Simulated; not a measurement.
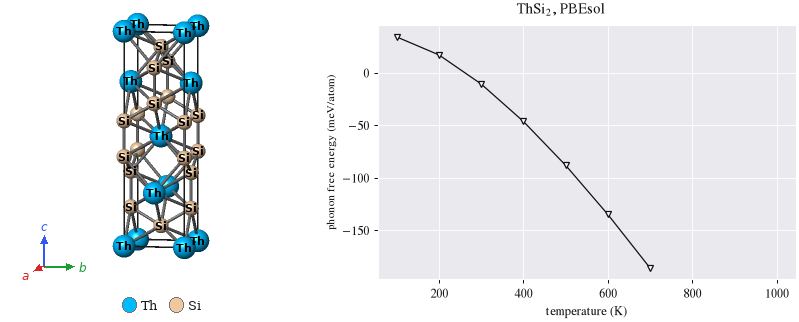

The figure shows the phonon free energy against temperature for ThSi₂, space group I4_1/amd (No. 141) (cell built by us, not taken from a database). The conventional cell is drawn beside the plot.

Cell as given: a = 7.725 Å, b = 7.725 Å, c = 7.725 Å, α = 149.29°, β = 149.29°, γ = 43.99°; 6 atoms.

Calculation: plane-wave density functional theory, PAW datasets, Gaussian smearing 0.05 eV: harmonic lattice thermodynamics at fixed volume from displacements in the supercell given. Level: PBEsol, no spin polarisation.

PAW set soft_2; wave cutoff 420 eV; k mesh of unit cell 10×10×10; supercell (2, 2, 2).

The points at temperature 800 K, 900 K and 1000 K are left out of the plot. What values does the calculation give there?

| temperature (K) | phonon free energy (meV/atom) |
| --- | --- |
| 800 | −240 |
| 900 | −298 |
| 1000 | −359 |

Caveats: a metal or a gap under 0.1 eV, low and unstable modes depend on mesh and smearing.
